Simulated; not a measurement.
In₃GaAs₄

```
In Ga As
1.0
     4.29036    0.00000    0.00000
     0.00000    4.29036    0.00000
     0.00000    0.00000   12.20222
In Ga As
3 1 4
Cartesian
  0.0000 0.0000 9.0459
  0.0000 0.0000 3.1563
  2.1452 2.1452 0.0000
  2.1452 2.1452 6.1011
  2.1452 0.0000 4.7429
  0.0000 2.1452 1.5787
  2.1452 0.0000 10.6235
  0.0000 2.1452 7.4593
```

Space group P-4m2; a structure generated by program, which may or may not match a known phase.

Computed with an electronic-structure code, DFT PBE, scalar-relativistic, plane waves, PAW.

Question: Predict the valence pseudo-density and electron localisation function between the atoms.

Answer: Ga–As (2.54 Å): ρ at the midpoint is about 0.43 e/Å³; the ELF peaks at about 0.80 between the atoms.
In–As (2.66 Å): the density is about 0.39 e/Å³ at the midpoint; the ELF peaks at about 0.75 between the atoms.

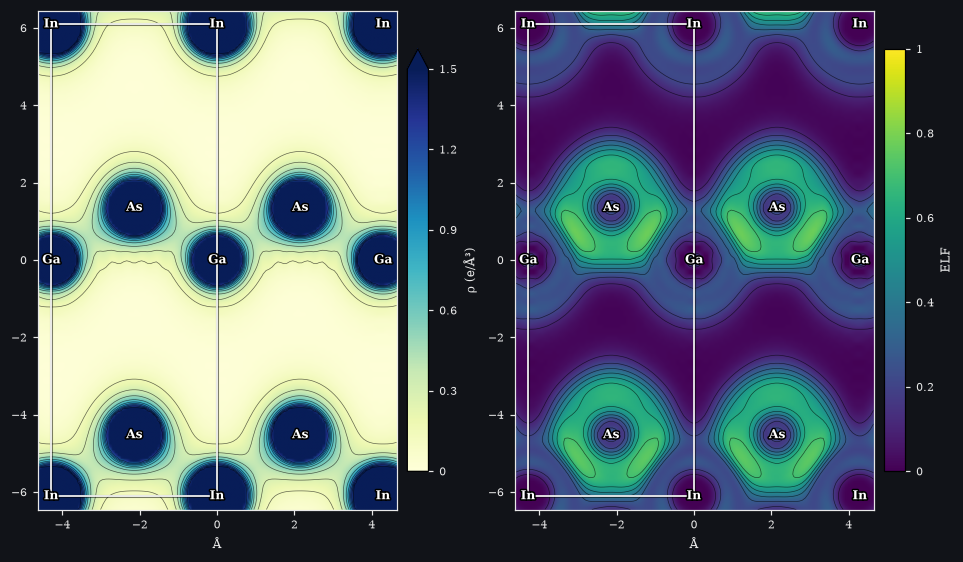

Computed valence pseudo-density and electron localisation function on the (010) plane of the conventional cell, in this order. 

Cost: the PBE cell relaxation behind this (8 atoms in its input) took 8.4 min of wall time on one thread of Arm Neoverse V1, with a peak memory of 0.92 GiB. The host was shared with other jobs. The program was a development build.
